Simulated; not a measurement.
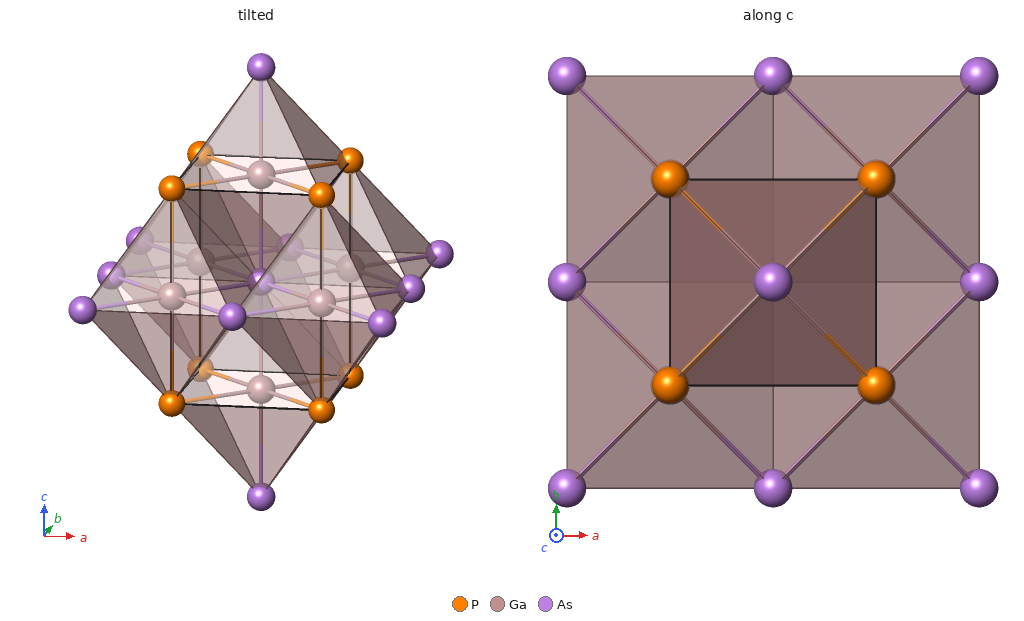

A polyhedral rendering, viewed slightly off an axis and along the c axis. Thin lines show the conventional unit cell, with boundary atoms drawn in all their periodic places. Some neighbours outside the box are added.

Ga2AsP, space group P4/mmm (No. 123), a = 3.671 Å, b = 3.671 Å, c = 5.312 Å, α = 90.00°, β = 90.00°, γ = 90.00°. The model was built from a structure type filled with these elements by a generator (whether the compound takes this form wasn't checked). Earlier steps of the study may have refined or changed the cell and positions. The program was used for an electronic-structure calculation on it.

This one geometry was computed with an electronic-structure code (DFT, plane waves, PAW) at three levels of theory: PBE, PBE with spin-orbit coupling and r2SCAN. It was relaxed beforehand with r2SCAN.

Q: Which level gives the highest pressure at this volume, and what does that say about its equilibrium volume?

A: Highest: PBE (2.3 GPa) and PBE with spin-orbit coupling (2.3 GPa), which points to the largest equilibrium volume. Lowest, with the smallest volume: r2SCAN (-0.3 GPa). Levels within 0.5 GPa of each other can't be told apart.

Q: How does the band gap change with the level of theory?

A: All levels give a metal.

Q: Collect the results in a table.

A:
| level | cutoff (eV) | k-mesh of the run's cell | gap (eV) | pressure (GPa) |
| --- | --- | --- | --- | --- |
| PBE | 420 | 8×8×6 | metal | 2.3 |
| PBE with spin-orbit coupling | 420 | 8×8×6 | metal | 2.3 |
| r2SCAN | 500 | 8×8×6 | metal | -0.3 |

Gaps are taken on the k-mesh, the band path or extra points of each run.

Timing: 3 timed runs behind this (inputs of 4 atoms) needed 5.2 to 29 s of wall time each, on 2 threads (processor not recorded). Of these: PBE band structure, 5.2 s; r2SCAN single point, 9.3 s. The times give a sense of scale, and aren't a controlled comparison. The program was a development build.
